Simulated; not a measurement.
Run report: HfSiO₄, band-structure calculation

The run: band-structure calculation of HfSiO₄ (I-4m2, 6 atoms in the cell). Method and program: DFT, PBE, plane waves, PAW, no spin polarisation.

The structure was built on a prototype by a generator; it need not be a known phase. The geometry comes from this level: r2SCAN. Figures and captions count atoms from 1; the log counts them from 0 in places.

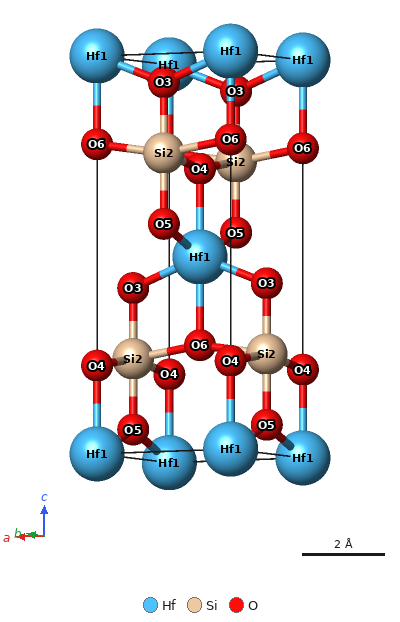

**Figure 1.** The structure (ball-and-stick view of the cell 2 times as large as that of the calculation, set on its symmetry axes, seen at an oblique angle; atoms are numbered from 1 in the order of the input). An atom can appear more than once, as a periodic image.

### Summary

```tsv
quantity	value
outcome	converged
space group (tolerance 0.01 Å)	I-4m2 (119)
electrons treated	54
free energy	−18634.1294 eV
Fermi energy	12.308 eV
gap on the k-point mesh	4.00 eV
pressure	6.10 GPa
largest force (length of the vector)	0.130 eV/Å
hardware	4 threads of Arm Neoverse V2, 24 GiB of memory available, shared host
wall time	9.9 s (CPU time 39 s)
peak memory	0.52 GiB
```

Spin–orbit coupling is left out, which matters for Hf. The cell is under a pressure of 6.1 GPa at this level, so it is not at its volume of zero pressure.

### Input file
```yaml
crystal:
  lattice:
    - [-1.8587833587, 1.8587833587, 4.8804274054]
    - [1.8587833587, -1.8587833587, 4.8804274054]
    - [1.8587833587, 1.8587833587, -4.8804274054]
  atoms:
    - { symbol: Hf, position: [0.0, 0.0, 0.0] }
    - { symbol: Si, position: [0.75, 0.25, 0.5] }
    - { symbol: O, position: [0.9277386581, 0.4277386581, 0.5] }
    - { symbol: O, position: [0.2217186272, 0.2217186272, 0.0] }
    - { symbol: O, position: [0.5722613419, 0.0722613419, 0.5] }
    - { symbol: O, position: [0.7782813728, 0.7782813728, 0.0] }
kpoints:
  mp_grid: { grid: [10, 10, 10] }
  band_path:
    path:
      - [[0.0, 0.0, 0.0], [-4.885450505041e-18, 4.885450505041e-18, 0.5], [0.25, 0.25, 0.25], [-8.24377469963e-18, 0.5, 8.24377469963e-18], [0.0, 0.0, 0.0], [0.5, 0.5, -0.5], [0.2862645126656, 0.7137354873344, -0.2862645126656]]
      - [[-0.2862645126656, 0.2862645126656, 0.2862645126656], [0.0, 0.0, 0.0]]
      - [[-4.885450505041e-18, 4.885450505041e-18, 0.5], [-0.07252902533127, 0.07252902533127, 0.5]]
      - [[0.5, 0.5, -0.07252902533127], [0.5, 0.5, -0.5]]
    npoints: 10
hamiltonian:
  xc: pbe
scf:
  occupations: { method: fermi_dirac, width: 0.02 }
  n_extra_bands: 5
output:
  forces: true
  stress: true
  eigenvalues: true
  write_density: true
  write_potential: true
  elf: true
  volumetric_format: npy
```

Launched with:
```bash
dft run input.yaml --threads 4 --pin off --max-ram 6451MiB --backend cpu --events-out ev --progress --plain --runs-dir out
```

### Log
```
scf.n_extra_bands = 5 over 27 filled bands (N_el = 54.0): the run solves 32 bands
Engine: dft, aarch64-unknown-linux-gnu
Pseudopotentials: kind: paw
Pseudopotential: Hf, paw, valence charge 26, recommended cutoff 420 eV (normal), Hf.paw
Pseudopotential: Si, paw, valence charge 4, recommended cutoff 420 eV (normal), Si.paw
Pseudopotential: O, paw, valence charge 6, recommended cutoff 420 eV (normal), O.paw
Functional definition: PBE
  parameter kappa = 0.804
  parameter beta = 0.06672455060314922
  exchange = pbe_x(kappa = kappa, mu = beta*pi^2/3)
  correlation = pbe_c(beta = beta)
Crystal: 6 atoms, lattice volume = 67.449 Å³
Basis set: ecut = 420 eV, 1333 PW (Γ), exchange–correlation on 80×80×80 points (8 copies of the dense FFT grid, shifted against one another)
Bands: 32, of which v1, the nominal top of the filled ones, is band 27 counted from 1 (26 counted from 0)
Symmetry: 8 space group operations
Space group: I-4m2 (ITA 119), of the structure as read, at distance tolerance 4.1e-5 Å
k-points: 102 of 1000 (time reversal used)
Non-local potential: Hf, projectors of the file, l = 0: 3, l = 1: 2, l = 2: 2, l = 3: 3
Non-local potential: Si, projectors of the file, l = 0: 2, l = 1: 2, l = 2: 2
Non-local potential: O, projectors of the file, l = 0: 2, l = 1: 2, l = 2: 1
PAW form: soft (Blöchl's): semilocal exchange-correlation on the pseudo side does not see the compensation charge
PAW one-centre angular grid: Hf, 590 points (default); XC on 64 Gauss nodes
PAW one-centre angular grid: Si, 110 points (default); XC on 64 Gauss nodes
PAW one-centre angular grid: O, 110 points (default); XC on 64 Gauss nodes
Initial density: superposition of atomic densities (neutral atoms: chi_scale 0, normalization atom), corrected by the library's trained network
Initial wavefunctions: pseudopotential atomic-orbital guess
Functional: x = pbe(κ = 0.804, μ = 0.2195149727645171), c = pbe(β = 0.06672455060314922)
SCF iter   1: F=—  HF=-18634.128926 eV  |F-HF|=—  |Δ(HF+E_count)|=         —  Δρ=3.58e-3  dr2=4.46e-3  ethr=1.77e-3  ⟨swp⟩=7.0  Hψ=14355  notcnv=0
preconditioner: auto → Resta (q_TF=auto, 2.629 Å⁻¹)  ε∞=4.7  [insulator: Δε(μ)=4.016 eV  Ē_g=17.017 eV  σ=0.020 eV  W_gap=1.00  n_scr=24 (ndim 8)  ℏωp=32.6 eV  f_vac=0.119  D(μ)=0.00/eV (n_scr^D=0)  ε∞_Penn≈4.7]
SCF iter   2: F=—  HF=-18634.129185 eV  |F-HF|=—  |Δ(HF+E_count)|=   2.60e-4  Δρ=1.96e-3  dr2=1.70e-3  ethr=8.26e-6  ⟨swp⟩=2.1  Hψ=6822  notcnv=0  defer=102
SCF iter   3: F=—  HF=-18634.129434 eV  |F-HF|=—  |Δ(HF+E_count)|=   2.49e-4  Δρ=6.19e-4  dr2=2.45e-4  ethr=3.16e-6  ⟨swp⟩=2.3  Hψ=5842  notcnv=0  defer=102
SCF iter   4: F=—  HF=-18634.129367 eV  |F-HF|=—  |Δ(HF+E_count)|=   6.64e-5  Δρ=2.17e-4  dr2=2.51e-5  ethr=4.54e-7  ⟨swp⟩=2.0  Hψ=5251  notcnv=0  defer=102
SCF iter   5: F=—  HF=-18634.129429 eV  |F-HF|=—  |Δ(HF+E_count)|=   6.15e-5  Δρ=9.79e-5  dr2=6.65e-6  ethr=4.65e-8  ⟨swp⟩=2.0  Hψ=5194  notcnv=0  defer=102
SCF iter   6: F=—  HF=-18634.129432 eV  |F-HF|=—  |Δ(HF+E_count)|=   2.81e-6  Δρ=4.38e-5  dr2=1.18e-6  ethr=1.23e-8  ⟨swp⟩=2.0  Hψ=5442  notcnv=0  defer=102
SCF iter   7: F=—  HF=-18634.129432 eV  |F-HF|=—  |Δ(HF+E_count)|=   2.61e-9  Δρ=1.72e-5  dr2=1.43e-7  ethr=2.19e-9  ⟨swp⟩=2.0  Hψ=5917  notcnv=0  defer=102
SCF iter   8: F=-18634.129432 eV  HF=-18634.129432 eV  |F-HF|=1.78e-8  |Δ(HF+E_count)|=   2.24e-7  Δρ=8.55e-6  dr2=3.68e-8  ethr=1.85e-10  ⟨swp⟩=13.3  Hψ=24081  notcnv=0
SCF 1 converged in 8 iterations: F = -18634.129432 eV  dr2 = 3.68e-8
  greatest PAW one-centre occupation: 0.999 electrons in one spin orbital (limit 2), on the Hf atom at site 0 (counted from 0), in its partial waves of l = 0
```

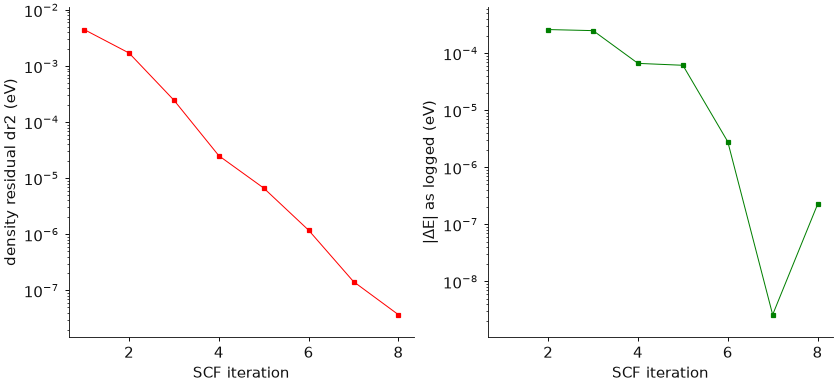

**Figure 2.** Convergence of the self-consistent field: density residual dr2 and size of the energy change against the SCF iteration. The residual falls at every step.

```
NSCF: frozen V_eff on 94 k-points
SCF converged after 8 iterations
Free energy (F): -18634.129432 eV
Harris-Foulkes:  -18634.129432 eV  (|F-HF|=1.78e-8)
Internal energy: -18634.129432 eV  (E = F + TS)
E sigma→0 (E₀):  -18634.129432 eV
Fermi energy:    12.308128 eV
--- Per-component energies (eV) ---
  E_band       = -126.813138
  E_kinetic    = 1179.660316
  E_local      = -8272.773269  (includes V_loc(G=0)·N_el)
  E_nonlocal   = -1028.509172
  E_hartree    = 3707.694054
  E_xc         = -653.420766
  E_vxc        = -693.992902  (∫ρ·V_xc dr)
  E_paw        = -8075.803648  (= ΣΔE_a)
  E_vpaw       = 1273.414381  (= ΣTr[D̂ρ^β])
  E_aug_tail   = 0.010097  (compensation charges beyond the density's cutoff)
  E_ewald      = -5490.987044
  E_smearing   = -0.000000  (= −TS)
  E_closure    = -0.000000  (closes the sum)
  Σ components = -18634.129432   (vs F -18634.129432, Δ=0.00e0)
--- Forces (eV/Å), atoms counted from 1 ---
  atom   1  Hf     0.00000000     0.00000000     0.00000000
  atom   2  Si    -0.00000000     0.00000000     0.00000000
  atom   3  O     -0.00000000     0.00000000     0.13028156
  atom   4  O      0.00000000     0.00000000     0.03145613
  atom   5  O      0.00000000     0.00000000    -0.13028156
  atom   6  O     -0.00000000     0.00000000    -0.03145613
  max |Σ_I F_I| component: 4.16e-17 eV/Å
--- Stress (GPa, compression-positive) ---
        5.720164       0.000000       0.000000
        0.000000       5.720164       0.000000
        0.000000       0.000000       6.862836
  P = ⅓ Tr σ = 6.1011 GPa (61.011 kbar)
--- Band table (eV; the first three rows and the last of 102) ---
  k-point 0: bands = ["-50.5438", "-19.4549", "-19.4549", "-19.4040", "-9.8624", "-8.5582", "-7.0871", "-5.8333", "-0.4172", "-0.4172", "-0.3471", "-0.3220", "-0.3220", "-0.3025", "-0.2771", "3.6667", "3.6667", "3.8343", "3.9570", "6.8983", "6.8983", "7.2259", "7.8497", "7.8497", "9.0015", "9.7381", "9.7381", "14.3352", "14.7421", "17.2476", "17.8400", "17.8400"]
  k-point 1: bands = ["-50.5431", "-19.4984", "-19.4875", "-19.3842", "-9.7383", "-8.4961", "-7.0397", "-5.9195", "-0.4179", "-0.4136", "-0.3483", "-0.3276", "-0.3261", "-0.3065", "-0.2824", "2.8816", "3.4713", "4.3862", "4.8157", "6.4869", "6.7856", "7.2788", "7.7109", "7.8547", "9.0700", "9.3670", "9.8071", "14.5905", "15.2188", "17.2777", "17.4461", "17.5488"]
  k-point 2: bands = ["-50.5413", "-19.5822", "-19.5704", "-19.3617", "-9.3944", "-8.3329", "-6.9353", "-6.1340", "-0.4207", "-0.4045", "-0.3520", "-0.3451", "-0.3364", "-0.3226", "-0.2957", "2.1680", "3.5558", "5.2276", "5.6590", "5.8653", "6.5681", "6.7792", "7.6602", "7.8753", "8.6205", "9.1622", "9.9826", "15.0961", "16.1963", "16.2434", "17.0066", "18.0828"]
  k-point 101: bands = ["-50.5438", "-19.4552", "-19.4552", "-19.4191", "-9.2356", "-9.0942", "-7.0245", "-6.0904", "-0.4155", "-0.4155", "-0.3472", "-0.3251", "-0.3251", "-0.3057", "-0.2805", "3.8162", "3.9244", "3.9244", "4.0648", "6.2659", "6.2659", "7.6111", "8.0335", "8.0335", "8.7289", "9.8841", "9.8841", "14.3869", "15.3056", "16.4565", "17.6071", "17.8073"]
```

### File rho_z.tsv
```
# z_ang	rho[e/angstrom^3]
# format = dft-planar-average/11
# lattice	-1.858783359	1.858783359	4.880427405
# lattice	1.858783359	-1.858783359	4.880427405
# lattice	1.858783359	1.858783359	-4.880427405
# sites	6
# site	72	0.000000000	0.000000000	0.000000000
# site	14	0.000000000	1.858783359	2.440213703
# site	8	0.000000000	1.858783359	4.175094939
# site	8	0.000000000	0.000000000	2.164163329
# site	8	0.000000000	1.858783359	0.705332467
# site	8	0.000000000	0.000000000	7.596691482
0.000000	1.614595e0
0.138584	1.588914e0
0.277167	1.514512e0
0.415751	1.398972e0
0.554335	1.253841e0
0.692919	1.093143e0
0.831502	9.314885e-1
0.970086	7.819851e-1
1.108670	6.544653e-1
1.247254	5.546502e-1
1.385837	4.845057e-1
1.524421	4.433343e-1
1.663005	4.287470e-1
1.801589	4.369862e-1
1.940172	4.628332e-1
2.078756	4.997551e-1
2.217340	5.406617e-1
2.355924	5.790110e-1
2.494507	6.096864e-1
2.633091	6.293006e-1
2.771675	6.360268e-1
2.910258	6.293006e-1
3.048842	6.096864e-1
3.187426	5.790110e-1
3.326010	5.406617e-1
3.464593	4.997551e-1
3.603177	4.628332e-1
3.741761	4.369862e-1
3.880345	4.287470e-1
4.018928	4.433343e-1
4.157512	4.845057e-1
4.296096	5.546502e-1
4.434680	6.544653e-1
4.573263	7.819851e-1
4.711847	9.314885e-1
4.850431	1.093143e0
4.989014	1.253841e0
5.127598	1.398972e0
5.266182	1.514512e0
5.404766	1.588914e0
```

### File v_z.tsv
```
# z_ang	v_es[eV]	v_tot[eV]
# format = dft-planar-average/11
# xc	pbe
# density_cutoff_ev	1680
# datasets	Hf=:simpson_from_first_knot:soft	Si=:simpson_from_first_knot:soft	O=:simpson_from_first_knot:soft
# lattice	-1.858783359	1.858783359	4.880427405
# lattice	1.858783359	-1.858783359	4.880427405
# lattice	1.858783359	1.858783359	-4.880427405
# sites	6
# site	72	0.000000000	0.000000000	0.000000000
# site	14	0.000000000	1.858783359	2.440213703
# site	8	0.000000000	1.858783359	4.175094939
# site	8	0.000000000	0.000000000	2.164163329
# site	8	0.000000000	1.858783359	0.705332467
# site	8	0.000000000	0.000000000	7.596691482
0.000000	4.182445e0	-7.541840e0
0.138584	4.250106e0	-7.451996e0
0.277167	4.449900e0	-7.186544e0
0.415751	4.771179e0	-6.759145e0
0.554335	5.192383e0	-6.197049e0
0.692919	5.687468e0	-5.534554e0
0.831502	6.233017e0	-4.804904e0
0.970086	6.814724e0	-4.032870e0
1.108670	7.403059e0	-3.259318e0
1.247254	7.870678e0	-2.624761e0
1.385837	8.049994e0	-2.311242e0
1.524421	7.868647e0	-2.402913e0
1.663005	7.399917e0	-2.829716e0
1.801589	6.806230e0	-3.420752e0
1.940172	6.201504e0	-4.045446e0
2.078756	5.603091e0	-4.670186e0
2.217340	5.031257e0	-5.266021e0
2.355924	4.528314e0	-5.789724e0
2.494507	4.136575e0	-6.200075e0
2.633091	3.889513e0	-6.461551e0
2.771675	3.805239e0	-6.551440e0
2.910258	3.889513e0	-6.461551e0
3.048842	4.136575e0	-6.200075e0
3.187426	4.528314e0	-5.789724e0
3.326010	5.031257e0	-5.266021e0
3.464593	5.603091e0	-4.670186e0
3.603177	6.201504e0	-4.045446e0
3.741761	6.806230e0	-3.420752e0
3.880345	7.399917e0	-2.829716e0
4.018928	7.868647e0	-2.402913e0
4.157512	8.049994e0	-2.311242e0
4.296096	7.870678e0	-2.624761e0
4.434680	7.403059e0	-3.259318e0
4.573263	6.814724e0	-4.032870e0
4.711847	6.233017e0	-4.804904e0
4.850431	5.687468e0	-5.534554e0
4.989014	5.192383e0	-6.197049e0
5.127598	4.771179e0	-6.759145e0
5.266182	4.449900e0	-7.186544e0
5.404766	4.250106e0	-7.451996e0
```

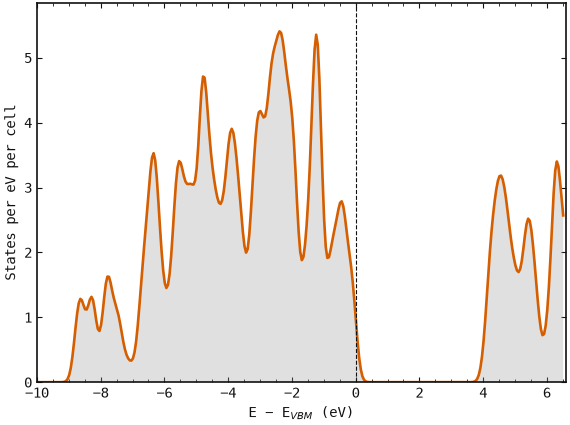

**Figure 3.** Density of states (the curve is built from the levels of the k mesh with Gaussians 0.3 eV wide, which also blur the band edges), with energies from the valence-band top. There is a gap of 4.00 eV on the k-point mesh. Small ripples come from the finite k-point mesh.

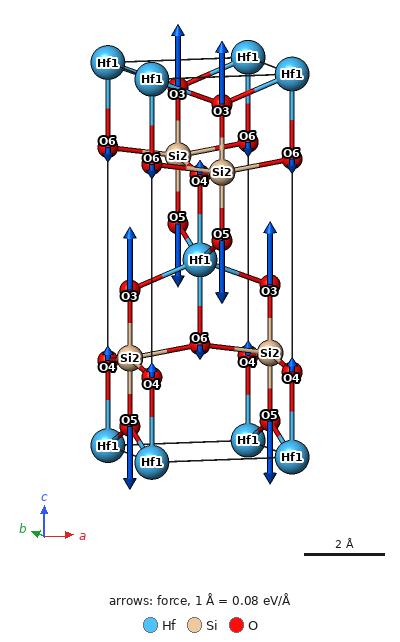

**Figure 4.** Forces on the atoms as blue arrows (ball-and-stick view of the cell 2 times as large as that of the calculation, set on its symmetry axes, seen slightly off an axis; atoms are numbered from 1 in the order of the input). The largest act on O3, O5 (0.13 eV/Å). The geometry is not a stationary point of this energy.

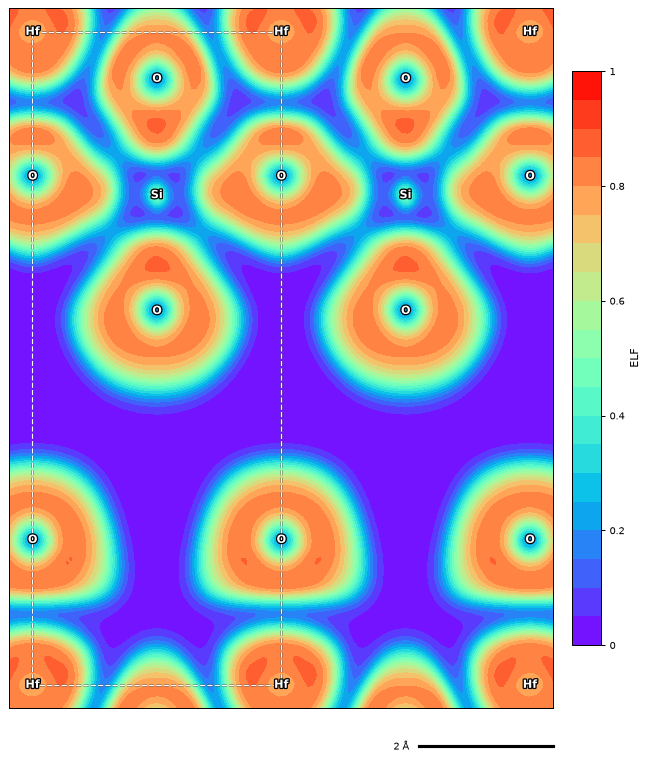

**Figure 5.** ELF on the (010) plane of the conventional cell. Atoms in the plane: Hf, Si and O. Hf–O (1.99 Å): the ELF peaks at about 0.85 in the valence shell of O, 0.6 Å from its nucleus, and drops to about 0.20 between the two atoms. Hf–O (2.16 Å): the ELF peaks at about 0.85 in the valence shell of O, 0.6 Å from its nucleus, and drops to about 0.15 between the two atoms. The strong features right at Hf lie inside the PAW spheres (semicore, d or f shells) and say nothing about bonding. The fields are those of the smooth PAW valence density.
